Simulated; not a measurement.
# Thickness series of a ZrC/BP/Hf junction, part 5 of 7

Aim: the conductance of ZrC/BP/Hf junctions as the barrier thickens. The lower electrode is ZrC rock salt(111), the upper one Hf hcp(0001); the barrier is BP zinc blende(111) (whole bilayers). In the first transport cell, after relaxation, the nearest pair of electrode and barrier is Zr–P at 3.03 Å, at a slant, at the lower face and Hf–B at 2.56 Å, at a slant, at the upper one. All share a net of side 3.33 Å, which strains the lower electrode by +0.0 %, the upper one by +4.1 % and the barrier by +3.5 %, against typed lattice constants near PBE's. The first steps treat the bulk electrodes alone.

PBE DFT, plane waves, PAW files (the session's first sound run).

So far, transmission at the Fermi level (a spin, zone mean): step 5 (T(E) of the junction) 4.1e-4; step 6 (conductance on a fine mesh, atomic planes in the barrier 4, gap between the …) 4.9e-4; step 7 (conductance, 32 atoms) 1.8e-4. Also channels of the lower lead: step 5 0.333; step 7 0.273.

## Step 8: Conductance on a fine mesh, atomic planes in the barrier 8, gap between the electrodes 12.46 Å

Level of this step: PBE DFT, plane waves, PAW files; ballistic transmission by layer matching between semi-infinite leads.

System of this step: ZrC/BP/Hf. The cell holds 34 atoms: 8 Zr, 7 C, 4 P, 4 B and 11 Hf. Cell: a = 3.330 Å, b = 3.330 Å, c = 69.832 Å, α = 90.0°, β = 90.0°, γ = 120.0°. Regions: left electrode, 15 atoms (8 Zr and 7 C); barrier, 8 atoms (4 P and 4 B); right electrode, 11 atoms (11 Hf). Vacuum lies along c.

Barrier layers are added or taken out in the middle, and the relaxed faces stay.

Input file input.yaml:

```yaml
crystal:
  lattice:
    - [3.33, 0.0, 0.0]
    - [-1.665, 2.8838645946, 0.0]
    - [0.0, 0.0, 69.8321060404]
  atoms:
    - { symbol: Zr, position: [0.33333333, 0.66666667, 0.1002404252] }
    - { symbol: C, position: [0.66666667, 0.33333333, 0.1197059377] }
    - { symbol: Zr, position: [0.0, 0.0, 0.1391714502] }
    - { symbol: C, position: [0.33333333, 0.66666667, 0.1586369627] }
    - { symbol: Zr, position: [0.66666667, 0.33333333, 0.1781024751] }
    - { symbol: C, position: [0.0, 0.0, 0.1975679876] }
    - { symbol: Zr, position: [0.33333333, 0.66666667, 0.2170335001] }
    - { symbol: C, position: [0.66666667, 0.33333333, 0.2364990126] }
    - { symbol: Zr, position: [0.0, 0.0, 0.2559645251] }
    - { symbol: C, position: [0.33333333, 0.66666667, 0.2754300376] }
    - { symbol: Zr, position: [0.66666667, 0.33333333, 0.2948955501] }
    - { symbol: C, position: [0.0, 0.0, 0.3143610626] }
    - { symbol: Zr, position: [0.33333333, 0.66666667, 0.3338265751] }
    - { symbol: C, position: [0.66666667, 0.33333333, 0.3532920876] }
    - { symbol: Zr, position: [0.0, 0.0, 0.3673988205] }
    - { symbol: P, position: [0.33333333, 0.66666667, 0.4009224248] }
    - { symbol: B, position: [0.66666667, 0.33333333, 0.410680255] }
    - { symbol: P, position: [0.66666667, 0.33333333, 0.4390333635] }
    - { symbol: B, position: [0.0, 0.0, 0.4478044556] }
    - { symbol: P, position: [0.0, 0.0, 0.4763061919] }
    - { symbol: B, position: [0.33333333, 0.66666667, 0.485077284] }
    - { symbol: P, position: [0.33333333, 0.66666667, 0.5135790203] }
    - { symbol: B, position: [0.66666667, 0.33333333, 0.5217187171] }
    - { symbol: Hf, position: [0.0, 0.0, 0.5458374719] }
    - { symbol: Hf, position: [0.66666667, 0.33333333, 0.5814203197] }
    - { symbol: Hf, position: [0.0, 0.0, 0.616791348] }
    - { symbol: Hf, position: [0.66666667, 0.33333333, 0.6521623764] }
    - { symbol: Hf, position: [0.0, 0.0, 0.6875334047] }
    - { symbol: Hf, position: [0.66666667, 0.33333333, 0.7229044331] }
    - { symbol: Hf, position: [0.0, 0.0, 0.7582754614] }
    - { symbol: Hf, position: [0.66666667, 0.33333333, 0.7936464898] }
    - { symbol: Hf, position: [0.0, 0.0, 0.8290175181] }
    - { symbol: Hf, position: [0.66666667, 0.33333333, 0.8643885465] }
    - { symbol: Hf, position: [0.0, 0.0, 0.8997595748] }
kpoints:
  mp_grid: { grid: [12, 12, 1] }
scf:
  occupations: { method: fermi_dirac, width: 0.1 }
  max_iter: 150
hamiltonian:
  xc: pbe
output:
  transmission:
    kmesh: [30, 30]
    e_range: [-0.26, 0.27]
    de: 0.0375
    leads: [[6, 8], [28, 30]]
```

Command:

```bash
$ dft run input.yaml --threads 4 --pin off --max-ram 10240MiB --backend cpu --events-out ev --progress --plain --runs-dir out
```

Numbers of over 12 decimals in the logs are rounded to 6 here.

Output:

```text
[...]
Crystal: 34 atoms, lattice volume = 670.617 Å³
Basis set: ecut = 420 eV, 13313 PW (Γ)
Bands: 266, of which v1, the nominal top of the filled ones, is band 221 counted from 1 (220 counted from 0)
Symmetry: 6 space group operations
[...]
k-points: 19 of 144 (time reversal used)
[...]
channels       : 2.733333e-1 a spin
[...]
slowest decay  : 0.0198 /Å at (0.1333, 0.0000)
[...]
filled         : 25.3 meV under the level at which it is neutral
    channels       : 6.177778e-1 a spin
[...]
slowest decay  : 0.0352 /Å at (0.4333, 0.1333)
  junction   : crystal 0 to crystal 1, 17.72 to 48.55 Å
    transmission   : 6.307853e-5 a spin
[...]
resistance     : 1.8808e1 Ω µm² beyond half of each lead's own
[key lines of the parts left out:]
SCF converged after 10 iterations
Free energy (F): -211820.961269 eV
Fermi energy:    12.566839 eV
```

Run time: 5.6 min. Hardware: 4 threads of Arm Neoverse V1, shared host; peak memory 4.9 GiB; 21 min of CPU time.

G = 5.3e10 S/m² (1/G = 18.8 Ω µm²), 0.34 times the step before of this kind. The largest error estimate is 57 %, from the mesh across the current. In the worse lead the potential repeats within 27 meV, which the program flags as too much for a lead, so G carries that doubt.

## Step 9: Conductance on a fine mesh, atomic planes in the barrier 10, gap between the electrodes 15.06 Å

System of this step: ZrC/BP/Hf. The cell holds 36 atoms: 8 Zr, 7 C, 5 P, 5 B and 11 Hf. Cell: a = 3.330 Å, b = 3.330 Å, c = 72.435 Å, α = 90.0°, β = 90.0°, γ = 120.0°. Regions: left electrode, 15 atoms (8 Zr and 7 C); barrier, 10 atoms (5 P and 5 B); right electrode, 11 atoms (11 Hf). Vacuum lies along c.

Barrier layers are added or taken out in the middle, and the relaxed faces stay.

Input file input.yaml:

```yaml
crystal:
  lattice:
    - [3.33, 0.0, 0.0]
    - [-1.665, 2.8838645946, 0.0]
    - [0.0, 0.0, 72.4349461474]
  atoms:
    - { symbol: Zr, position: [0.33333333, 0.66666667, 0.0966384373] }
    - { symbol: C, position: [0.66666667, 0.33333333, 0.1154044861] }
    - { symbol: Zr, position: [0.0, 0.0, 0.1341705348] }
    - { symbol: C, position: [0.33333333, 0.66666667, 0.1529365836] }
    - { symbol: Zr, position: [0.66666667, 0.33333333, 0.1717026324] }
    - { symbol: C, position: [0.0, 0.0, 0.1904686812] }
    - { symbol: Zr, position: [0.33333333, 0.66666667, 0.2092347299] }
    - { symbol: C, position: [0.66666667, 0.33333333, 0.2280007787] }
    - { symbol: Zr, position: [0.0, 0.0, 0.2467668275] }
    - { symbol: C, position: [0.33333333, 0.66666667, 0.2655328763] }
    - { symbol: Zr, position: [0.66666667, 0.33333333, 0.2842989251] }
    - { symbol: C, position: [0.0, 0.0, 0.3030649738] }
    - { symbol: Zr, position: [0.33333333, 0.66666667, 0.3218310226] }
    - { symbol: C, position: [0.66666667, 0.33333333, 0.3405970714] }
    - { symbol: Zr, position: [0.0, 0.0, 0.3541969002] }
    - { symbol: P, position: [0.33333333, 0.66666667, 0.3865158845] }
    - { symbol: B, position: [0.66666667, 0.33333333, 0.3959230819] }
    - { symbol: P, position: [0.66666667, 0.33333333, 0.4232573644] }
    - { symbol: B, position: [0.0, 0.0, 0.4317132805] }
    - { symbol: P, position: [0.0, 0.0, 0.4591908501] }
    - { symbol: B, position: [0.33333333, 0.66666667, 0.4676467663] }
    - { symbol: P, position: [0.33333333, 0.66666667, 0.4951243359] }
    - { symbol: B, position: [0.66666667, 0.33333333, 0.5035802521] }
    - { symbol: P, position: [0.66666667, 0.33333333, 0.5310578217] }
    - { symbol: B, position: [0.0, 0.0, 0.5389050308] }
    - { symbol: Hf, position: [0.33333333, 0.66666667, 0.5621571147] }
    - { symbol: Hf, position: [0.0, 0.0, 0.5964613467] }
    - { symbol: Hf, position: [0.33333333, 0.66666667, 0.6305613707] }
    - { symbol: Hf, position: [0.0, 0.0, 0.6646613947] }
    - { symbol: Hf, position: [0.33333333, 0.66666667, 0.6987614187] }
    - { symbol: Hf, position: [0.0, 0.0, 0.7328614427] }
    - { symbol: Hf, position: [0.33333333, 0.66666667, 0.7669614667] }
    - { symbol: Hf, position: [0.0, 0.0, 0.8010614907] }
    - { symbol: Hf, position: [0.33333333, 0.66666667, 0.8351615147] }
    - { symbol: Hf, position: [0.0, 0.0, 0.8692615387] }
    - { symbol: Hf, position: [0.33333333, 0.66666667, 0.9033615627] }
kpoints:
  mp_grid: { grid: [12, 12, 1] }
scf:
  occupations: { method: fermi_dirac, width: 0.1 }
  max_iter: 150
hamiltonian:
  xc: pbe
output:
  transmission:
    kmesh: [30, 30]
    e_range: [-0.26, 0.27]
    de: 0.0375
    leads: [[6, 8], [30, 32]]
```

Output:

```text
[...]
Crystal: 36 atoms, lattice volume = 695.612 Å³
Basis set: ecut = 420 eV, 13803 PW (Γ)
Bands: 270, of which v1, the nominal top of the filled ones, is band 225 counted from 1 (224 counted from 0)
Symmetry: 6 space group operations
[...]
k-points: 19 of 144 (time reversal used)
[...]
channels       : 2.733333e-1 a spin
[...]
slowest decay  : 0.0200 /Å at (0.1333, 0.0000)
[...]
filled         : 25.3 meV under the level at which it is neutral
    channels       : 6.177778e-1 a spin
[...]
slowest decay  : 0.0352 /Å at (0.4333, 0.1333)
  junction   : crystal 0 to crystal 1, 17.72 to 50.08 Å
    transmission   : 2.418197e-5 a spin
[...]
resistance     : 4.9253e1 Ω µm² beyond half of each lead's own
[key lines of the parts left out:]
SCF converged after 11 iterations
Free energy (F): -212733.327074 eV
Fermi energy:    12.448916 eV
```

It took 6.9 min on 4 threads; peak memory 5.1 GiB; 26 min of CPU time.

One spin. Transmission, zone mean against energy, zero at the Fermi level:

```csv
energy (eV),"transmission, zone mean"
-0.260,1.8e-5
-0.223,2.0e-5
-0.185,1.9e-5
-0.147,2.7e-5
-0.110,2.7e-5
-0.072,2.4e-5
-0.035,2.1e-5
0.003,2.4e-5
0.040,3.1e-5
0.077,3.0e-5
0.115,2.7e-5
0.152,4.4e-5
0.190,4.4e-5
0.228,4.6e-5
0.265,4.1e-5
```

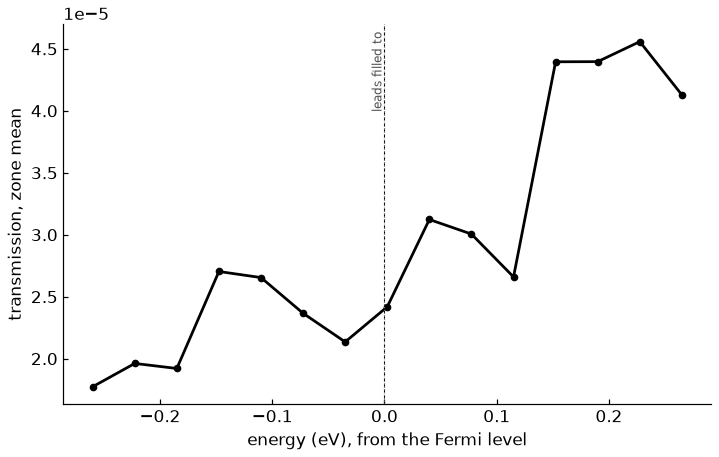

Transmission, zone mean, plotted against energy.

G = 2.0e10 S/m² (1/G = 49.3 Ω µm²), 0.38 times the step before of this kind. Apart from band edges and resonances, the largest error estimate is 56 %, from the mesh across the current. For edges and narrow resonances that could lie between the energies solved the program puts 365 %, while dropping every other energy moves G by 1.2 %. In the worse lead the potential repeats within 8.2 meV, which the program lets pass, though it still puts 17 % of error on the junction's conductance through them.

## Step 10: Conductance on a fine mesh, atomic planes in the barrier 12, gap between the electrodes 17.67 Å

System of this step: ZrC/BP/Hf. The cell holds 38 atoms: 8 Zr, 7 C, 6 P, 6 B and 11 Hf. Cell: a = 3.330 Å, b = 3.330 Å, c = 75.038 Å, α = 90.0°, β = 90.0°, γ = 120.0°. Regions: left electrode, 15 atoms (8 Zr and 7 C); barrier, 12 atoms (6 P and 6 B); right electrode, 11 atoms (11 Hf). Vacuum lies along c.

Barrier layers are added or taken out in the middle, and the relaxed faces stay.

Input file input.yaml:

```yaml
crystal:
  lattice:
    - [3.33, 0.0, 0.0]
    - [-1.665, 2.8838645946, 0.0]
    - [0.0, 0.0, 75.0377862543]
  atoms:
    - { symbol: Zr, position: [0.33333333, 0.66666667, 0.0932863341] }
    - { symbol: C, position: [0.66666667, 0.33333333, 0.1114014439] }
    - { symbol: Zr, position: [0.0, 0.0, 0.1295165536] }
    - { symbol: C, position: [0.33333333, 0.66666667, 0.1476316633] }
    - { symbol: Zr, position: [0.66666667, 0.33333333, 0.1657467731] }
    - { symbol: C, position: [0.0, 0.0, 0.1838618828] }
    - { symbol: Zr, position: [0.33333333, 0.66666667, 0.2019769926] }
    - { symbol: C, position: [0.66666667, 0.33333333, 0.2200921023] }
    - { symbol: Zr, position: [0.0, 0.0, 0.238207212] }
    - { symbol: C, position: [0.33333333, 0.66666667, 0.2563223218] }
    - { symbol: Zr, position: [0.66666667, 0.33333333, 0.2744374315] }
    - { symbol: C, position: [0.0, 0.0, 0.2925525413] }
    - { symbol: Zr, position: [0.33333333, 0.66666667, 0.310667651] }
    - { symbol: C, position: [0.66666667, 0.33333333, 0.3287827607] }
    - { symbol: Zr, position: [0.0, 0.0, 0.3419108515] }
    - { symbol: P, position: [0.33333333, 0.66666667, 0.3731087853] }
    - { symbol: B, position: [0.66666667, 0.33333333, 0.3821896747] }
    - { symbol: P, position: [0.66666667, 0.33333333, 0.4085758113] }
    - { symbol: B, position: [0.0, 0.0, 0.4167384166] }
    - { symbol: P, position: [0.0, 0.0, 0.4432628701] }
    - { symbol: B, position: [0.33333333, 0.66666667, 0.4514254754] }
    - { symbol: P, position: [0.33333333, 0.66666667, 0.477949929] }
    - { symbol: B, position: [0.66666667, 0.33333333, 0.4861125342] }
    - { symbol: P, position: [0.66666667, 0.33333333, 0.5126369878] }
    - { symbol: B, position: [0.0, 0.0, 0.5207995931] }
    - { symbol: P, position: [0.0, 0.0, 0.5473240466] }
    - { symbol: B, position: [0.33333333, 0.66666667, 0.5548990591] }
    - { symbol: Hf, position: [0.66666667, 0.33333333, 0.5773445966] }
    - { symbol: Hf, position: [0.33333333, 0.66666667, 0.6104589157] }
    - { symbol: Hf, position: [0.66666667, 0.33333333, 0.6433761102] }
    - { symbol: Hf, position: [0.33333333, 0.66666667, 0.6762933046] }
    - { symbol: Hf, position: [0.66666667, 0.33333333, 0.7092104991] }
    - { symbol: Hf, position: [0.33333333, 0.66666667, 0.7421276936] }
    - { symbol: Hf, position: [0.66666667, 0.33333333, 0.775044888] }
    - { symbol: Hf, position: [0.33333333, 0.66666667, 0.8079620825] }
    - { symbol: Hf, position: [0.66666667, 0.33333333, 0.840879277] }
    - { symbol: Hf, position: [0.33333333, 0.66666667, 0.8737964714] }
    - { symbol: Hf, position: [0.66666667, 0.33333333, 0.9067136659] }
kpoints:
  mp_grid: { grid: [12, 12, 1] }
scf:
  occupations: { method: fermi_dirac, width: 0.1 }
  max_iter: 150
hamiltonian:
  xc: pbe
output:
  transmission:
    kmesh: [30, 30]
    e_range: [-0.26, 0.27]
    de: 0.0375
    leads: [[6, 8], [32, 34]]
```

Output:

```text
[...]
Crystal: 38 atoms, lattice volume = 720.608 Å³
Basis set: ecut = 420 eV, 14291 PW (Γ)
Bands: 275, of which v1, the nominal top of the filled ones, is band 229 counted from 1 (228 counted from 0)
Symmetry: 6 space group operations
[...]
k-points: 19 of 144 (time reversal used)
[...]
channels       : 2.733333e-1 a spin
[...]
slowest decay  : 0.0201 /Å at (0.1333, 0.0000)
[...]
filled         : 25.3 meV under the level at which it is neutral
    channels       : 6.177778e-1 a spin
[...]
slowest decay  : 0.0352 /Å at (0.4333, 0.1333)
  junction   : crystal 0 to crystal 1, 17.72 to 53.75 Å
    transmission   : 9.558434e-6 a spin
[...]
resistance     : 1.2551e2 Ω µm² beyond half of each lead's own
[key lines of the parts left out:]
SCF converged after 11 iterations
Free energy (F): -213645.694595 eV
Fermi energy:    12.339490 eV
```

Elapsed: 7 min, on 4 threads; peak memory 5.4 GiB.

G = 8.0e9 S/m² (1/G = 126 Ω µm²), 0.39 times the step before of this kind. The largest error estimate is 56 %, from the mesh across the current. In the worse lead the potential repeats within 27 meV, which the program flags as too much for a lead, so G carries that doubt.

## Step 11: The series together

Times are for 4 threads of Arm Neoverse V1, shared host. The runs compared:

```csv
no.,gap between the electrodes (Å),junction conductance (S/m²),resistance-area product beyond the leads (Ω um²),time,memory (GiB)
1,7.26,4.18e11,2.390,5 min,4.5
2,9.86,1.54e11,6.487,5.4 min,4.7
3,12.46,5.32e10,18.81,5.6 min,4.9
4,15.06,2.03e10,49.25,6.9 min,5.1
5,17.67,7.97e9,125.5,7 min,5.4
```

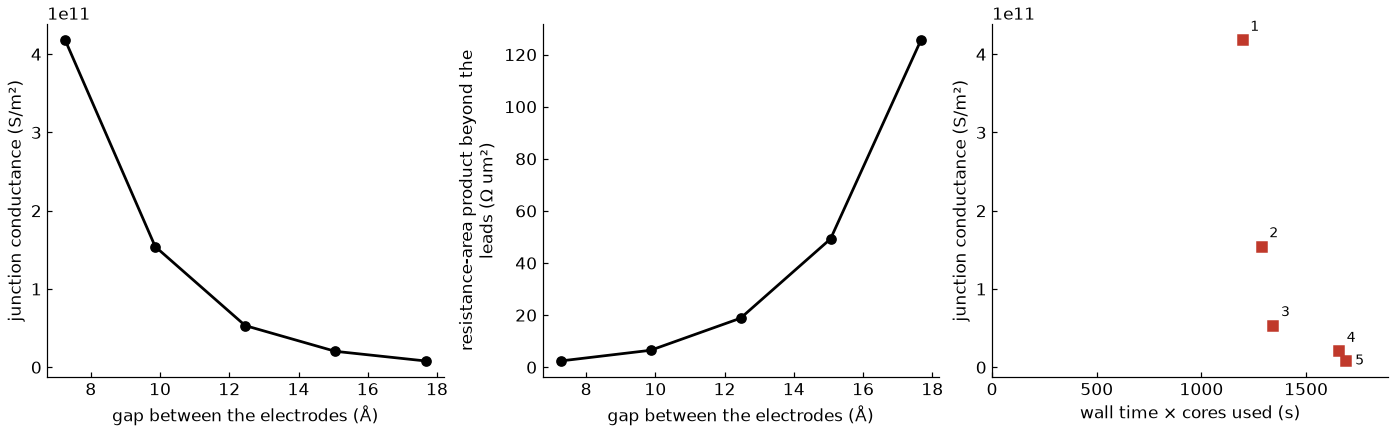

The series as plots; the last panel sets the first result against cost, with the runs numbered as in the table.

The runs together. Table of transmission, zone mean by energy, zero at the Fermi level:

```csv
energy (eV),7.26,9.86,12.46,15.06,17.67
-0.260,5.3e-4,1.6e-4,4.8e-5,1.8e-5,6.9e-6
-0.223,5.2e-4,1.6e-4,5.2e-5,2.0e-5,7.8e-6
-0.185,4.2e-4,1.4e-4,4.9e-5,1.9e-5,7.8e-6
-0.147,4.7e-4,1.8e-4,6.5e-5,2.7e-5,1.1e-5
-0.110,5.4e-4,1.9e-4,6.6e-5,2.7e-5,1.1e-5
-0.072,5.4e-4,1.8e-4,6.2e-5,2.4e-5,9.3e-6
-0.035,4.5e-4,1.6e-4,5.6e-5,2.1e-5,8.4e-6
0.003,4.9e-4,1.8e-4,6.3e-5,2.4e-5,9.6e-6
0.040,6.3e-4,2.3e-4,8.2e-5,3.1e-5,1.2e-5
0.077,6.4e-4,2.3e-4,8.0e-5,3.0e-5,1.2e-5
0.115,6.1e-4,2.2e-4,7.3e-5,2.7e-5,9.9e-6
0.152,8.6e-4,3.3e-4,1.2e-4,4.4e-5,1.7e-5
0.190,8.3e-4,3.3e-4,1.2e-4,4.4e-5,1.7e-5
0.228,8.3e-4,3.3e-4,1.2e-4,4.6e-5,1.7e-5
0.265,7.8e-4,3.1e-4,1.1e-4,4.1e-5,1.6e-5
```

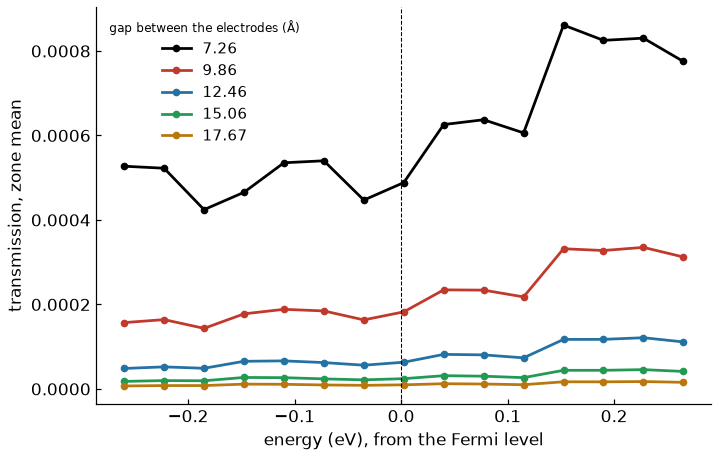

Transmission, zone mean, plotted against energy.

## Step 12: Fit against thickness

This step: Fit of the logarithm of the conductance against the barrier's thickness, from PBE DFT, plane waves, PAW files.

No new run: the logarithm is fitted against the thickness.

This step gave:

```yaml
decay_constant_of_the_conductance: 0.38 Å⁻¹
r_m_s_misfit_of_ln_g: 0.03
```

From the end points alone, β = ln(4.18e+11 / 7.97e+09) / 10.41 Å = 3.96 / 10.41 Å = 0.38 Å⁻¹. One end point carries an error estimate of 90 %; a factor of 1.9 on it would move β by 0.06 Å⁻¹.

(Part 5 of 7 ends here.)

[Logs are printed without paths, hosts, clocks, repeated set-up lines and the standing remarks that a program may print on its own settings, such as how far it seeks lower states.]

[Hosts, paths, dates, database ids (printed as entryN), source tags and the programs' standing remarks are cut or masked in the printed files.]
